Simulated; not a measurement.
## NaH: band-structure calculation

The run: band-structure calculation of NaH (R3m, 2 atoms in the cell). Method and program: DFT, PBE, plane waves, PAW, no spin polarisation.

The structure was built on a prototype by a generator. The geometry comes from this level: r2SCAN (a point of a series of strains). It belongs to a series of runs on one base structure; here: epitaxial_111 strain -3.2%. Figures and captions count atoms from 1; the log counts them from 0 in places.

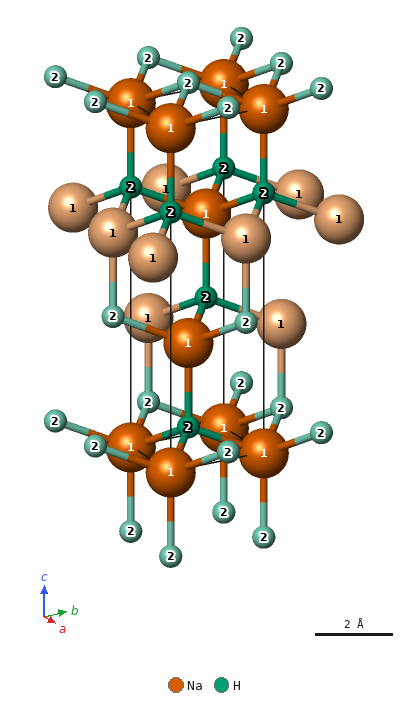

The input geometry (ball-and-stick view of the cell 3 times as large as that of the calculation, set on its symmetry axes, seen slightly off an axis; neighbours outside the cell are drawn fainter; atoms are numbered from 1 in the order of the input). Near neighbours in the crystal (not all of them lie inside the picture): Na has 4 H at 2.21 to 2.22 Å; H has 4 Na at 2.21 to 2.22 Å.

**Results in brief**

| quantity | value |
| --- | --- |
| outcome | converged |
| space group (tolerance 0.01 Å) | R3m (160) |
| electrons treated | 10 |
| free energy | −1502.5707 eV |
| Fermi energy | 1.632 eV |
| gap on the k-point mesh | 3.42 eV |
| pressure | 1.23 GPa |
| largest force (length of the vector) | 0.002 eV/Å |
| hardware | 4 threads of an Arm (aarch64) CPU, shared host |
| wall time | 0.79 s (CPU time 2.6 s) |
| peak memory | 0.29 GiB |

**Input**
```yaml
crystal:
  lattice:
    - [0.0825882941, 2.5953691131, 2.5953691131]
    - [2.5953691131, 0.0825882941, 2.5953691131]
    - [2.5953691131, 2.5953691131, 0.0825882941]
  atoms:
    - { symbol: Na, position: [0.0032674252, 0.0032674252, 0.0032674252] }
    - { symbol: H, position: [0.2467325748, 0.2467325748, 0.2467325748] }
kpoints:
  mp_grid: { grid: [8, 8, 8] }
  band_path:
    path:
      - [0.0, 0.0, 0.0]
      - [-0.5, -0.5, 0.0]
      - [-0.375, -0.375, 0.25]
      - [-0.375, 0.0, 0.375]
      - [0.0, 0.0, 0.5]
      - [-0.5, -0.25, 0.25]
    npoints: 1
hamiltonian:
  xc: pbe
scf:
  occupations: { method: fermi_dirac, width: 0.02 }
  n_extra_bands: 4
output:
  forces: true
  stress: true
  eigenvalues: true
```

**The program's output**
```
scf.n_extra_bands = 4 over 5 filled bands (N_el = 10.0): the run solves 9 bands
Engine: dft, aarch64-unknown-linux-gnu
Pseudopotentials: kind: paw
Pseudopotential: Na, paw, valence charge 9, recommended cutoff 420 eV (normal), Na.paw
Pseudopotential: H, paw, valence charge 1, recommended cutoff 420 eV (normal), H.paw
Functional definition: PBE
  parameter kappa = 0.804
  parameter beta = 0.06672455060314922
  exchange = pbe_x(kappa = kappa, mu = beta*pi^2/3)
  correlation = pbe_c(beta = beta)
Crystal: 2 atoms, lattice volume = 33.296 Å³
Basis set: ecut = 420 eV, 653 PW (Γ), exchange–correlation on 50×50×50 points (8 copies of the dense FFT grid, shifted against one another)
Bands: 9, of which v1, the nominal top of the filled ones, is band 5 counted from 1 (4 counted from 0)
Symmetry: 6 space group operations
Space group: R3m (ITA 160), of the structure as read, at distance tolerance 3.2e-5 Å
k-points: 65 of 512 (time reversal used)
Non-local potential: Na, projectors of the file, l = 0: 3, l = 1: 2, l = 2: 1
Non-local potential: H, projectors of the file, l = 0: 2, l = 1: 1
PAW form: soft (Blöchl's): semilocal exchange-correlation on the pseudo side does not see the compensation charge
PAW one-centre angular grid: Na, 110 points (default); XC on 64 Gauss nodes
PAW one-centre angular grid: H, 110 points (default); XC on 64 Gauss nodes
Initial density: superposition of atomic densities (neutral atoms: chi_scale 0, normalization atom), corrected by the library's trained network
Initial wavefunctions: pseudopotential atomic-orbital guess
Functional: x = pbe(κ = 0.804, μ = 0.2195149727645171), c = pbe(β = 0.06672455060314922)
SCF iter   1: F=—  HF=-1502.570740 eV  |F-HF|=—  |Δ(HF+E_count)|=         —  Δρ=4.39e-4  dr2=2.60e-5  ethr=1.77e-3  ⟨swp⟩=6.0  Hψ=3901  notcnv=0
preconditioner: auto → none  [insulator: Δε(μ)=3.417 eV  Ē_g=10.271 eV  σ=0.020 eV  W_gap=1.00  n_scr=8 (ndim 8)  ℏωp=9.1 eV  f_vac=0.075  D(μ)=0.00/eV (n_scr^D=0)  ε∞_Penn≈1.8]
SCF iter   2: F=—  HF=-1502.570615 eV  |F-HF|=—  |Δ(HF+E_count)|=   1.25e-4  Δρ=2.77e-4  dr2=1.61e-5  ethr=2.60e-7  ⟨swp⟩=2.8  Hψ=1717  notcnv=0
SCF iter   3: F=—  HF=-1502.570659 eV  |F-HF|=—  |Δ(HF+E_count)|=   4.33e-5  Δρ=1.19e-4  dr2=2.80e-6  ethr=1.61e-7  ⟨swp⟩=2.9  Hψ=859  notcnv=0
SCF iter   4: F=—  HF=-1502.570676 eV  |F-HF|=—  |Δ(HF+E_count)|=   1.78e-5  Δρ=2.92e-5  dr2=1.02e-7  ethr=2.80e-8  ⟨swp⟩=3.0  Hψ=845  notcnv=0
iter 5 did not close the SCF: its close was put off for the readings that it lacked (scf_convergence_deferred on its scf_iter line)
SCF iter   5: F=-1502.570677 eV  HF=-1502.570677 eV  |F-HF|=9.57e-9  |Δ(HF+E_count)|=   2.43e-7  Δρ=9.62e-6  dr2=1.44e-8  ethr=1.02e-9  ⟨swp⟩=2.0  Hψ=855  notcnv=0
SCF iter   6: F=-1502.570677 eV  HF=-1502.570677 eV  |F-HF|=9.00e-10  |Δ(HF+E_count)|=  2.28e-10  Δρ=3.30e-6  dr2=1.72e-9  ethr=1.44e-10  ⟨swp⟩=2.0  Hψ=1959  notcnv=0
SCF 1 converged in 6 iterations: F = -1502.570677 eV  dr2 = 1.72e-9
  greatest PAW one-centre occupation: 0.999 electrons in one spin orbital (limit 2), on the Na atom at site 0 (counted from 0), in its partial waves of l = 0
```

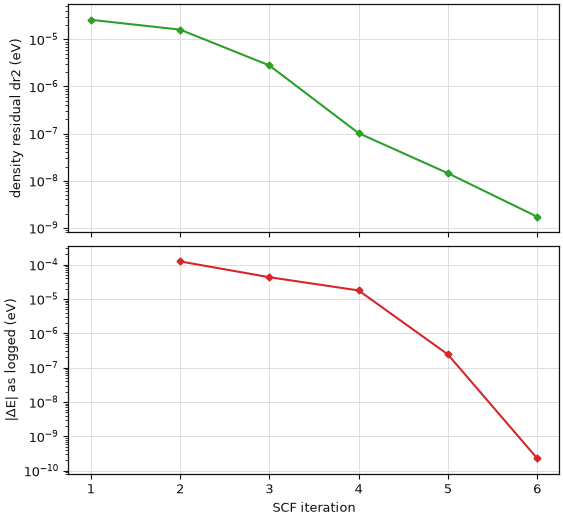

Convergence of the self-consistent field: density residual dr2 and size of the energy change against the SCF iteration. The residual falls at every step.

```
NSCF: frozen V_eff on 6 k-points
SCF converged after 6 iterations
Free energy (F): -1502.570677 eV
Harris-Foulkes:  -1502.570677 eV  (|F-HF|=9.00e-10)
Internal energy: -1502.570677 eV  (E = F + TS)
E sigma→0 (E₀):  -1502.570677 eV
Fermi energy:    1.631665 eV
--- Per-component energies (eV) ---
  E_band       = -234.507736
  E_kinetic    = 134.378977
  E_local      = -1399.778699  (includes V_loc(G=0)·N_el)
  E_nonlocal   = 116.681934
  E_hartree    = 508.209639
  E_xc         = -48.184118
  E_vxc        = -61.957048  (∫ρ·V_xc dr)
  E_paw        = -263.566109  (= ΣΔE_a)
  E_vpaw       = -40.249869  (= ΣTr[D̂ρ^β])
  E_aug_tail   = -0.001194  (compensation charges beyond the density's cutoff)
  E_ewald      = -550.311106
  E_smearing   = -0.000000  (= −TS)
  E_closure    = -0.000000  (closes the sum)
  Σ components = -1502.570677   (vs F -1502.570677, Δ=0.00e0)
--- Forces (eV/Å), atoms counted from 1 ---
  atom   1  Na    -0.00137227    -0.00137227    -0.00137227
  atom   2  H      0.00136980     0.00136980     0.00136980
  max |Σ_I F_I| component: 2.47e-6 eV/Å
--- Stress (GPa, compression-positive) ---
        1.230078      -0.470620      -0.470620
       -0.470620       1.230078      -0.470620
       -0.470620      -0.470620       1.230078
  P = ⅓ Tr σ = 1.2301 GPa (12.301 kbar)
--- Band table (eV; the first three rows and the last of 65) ---
  k-point 0: bands = ["-50.1242", "-22.0246", "-22.0246", "-22.0195", "-3.0689", "8.3710", "12.8964", "13.8699", "13.8699"]
  k-point 1: bands = ["-50.1237", "-22.0333", "-22.0260", "-22.0206", "-2.8367", "7.6970", "12.7531", "12.9003", "13.5796"]
  k-point 2: bands = ["-50.1224", "-22.0546", "-22.0293", "-22.0230", "-2.1844", "6.1151", "11.7044", "12.5163", "13.1612"]
  k-point 64: bands = ["-50.1216", "-22.0707", "-22.0303", "-22.0303", "-0.9991", "3.3196", "11.1080", "13.2005", "13.2005"]
```

**File bands.tsv**
```
# k_distance	band_0	band_1	band_2	band_3	band_4	band_5	band_6	band_7	band_8
# fermi_ev = 1.631665
# lock_threshold_ev = 1e-6
# [0, 0, 0] at k_distance = 0.000000
# [-0.5, -0.5, 0] at k_distance = 1.230976
# [-0.375, -0.375, 0.25] at k_distance = 1.659271
# [-0.375, 0, 0.375] at k_distance = 2.417041
# [0, 0, 0.5] at k_distance = 3.174810
# [-0.5, -0.25, 0.25] at k_distance = 4.031400
# levels_relative_to = fermi_ev
# free_energy_ev = -1502.570677
# largest_residual_norms_ev = 3.302e-4 3.446e-4 3.374e-4 4.198e-4 9.741e-4 1.084e-3 1.741e-3 1.540e-3 2.215e-3
0.000000	-51.755877	-23.656274	-23.656274	-23.651178	-4.700528	6.739318	11.264724	12.238241	12.238241
1.230976	-51.751471	-23.712054	-23.675263	-23.671492	-1.813547	3.384442	5.853863	7.929730	8.632243
1.659271	-51.751682	-23.703447	-23.680526	-23.671528	-1.846328	3.590594	4.381916	8.859997	9.200883
2.417041	-51.751442	-23.702069	-23.689656	-23.667122	-1.779684	3.754153	4.460146	8.511580	8.692372
3.174810	-51.752322	-23.716111	-23.665715	-23.657841	-2.413932	1.994099	9.207065	10.804883	11.265648
4.031400	-51.751467	-23.699176	-23.687155	-23.672868	-1.729638	4.196238	4.498024	5.817758	12.777417
```

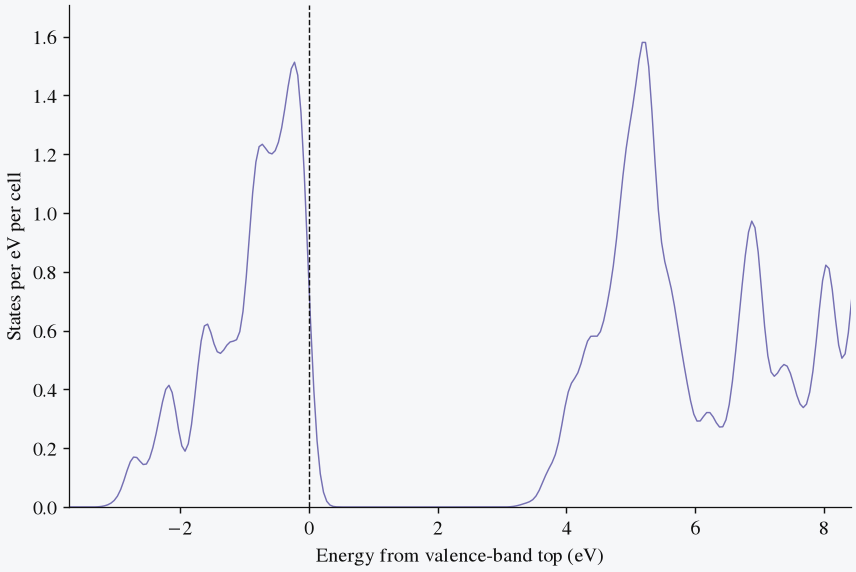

Density of states (the curve is built from the levels of the k mesh with Gaussians 0.3 eV wide, which also blur the band edges), with energies from the valence-band top. There is a gap of 3.42 eV on the k-point mesh. Small ripples come from the finite k-point mesh.
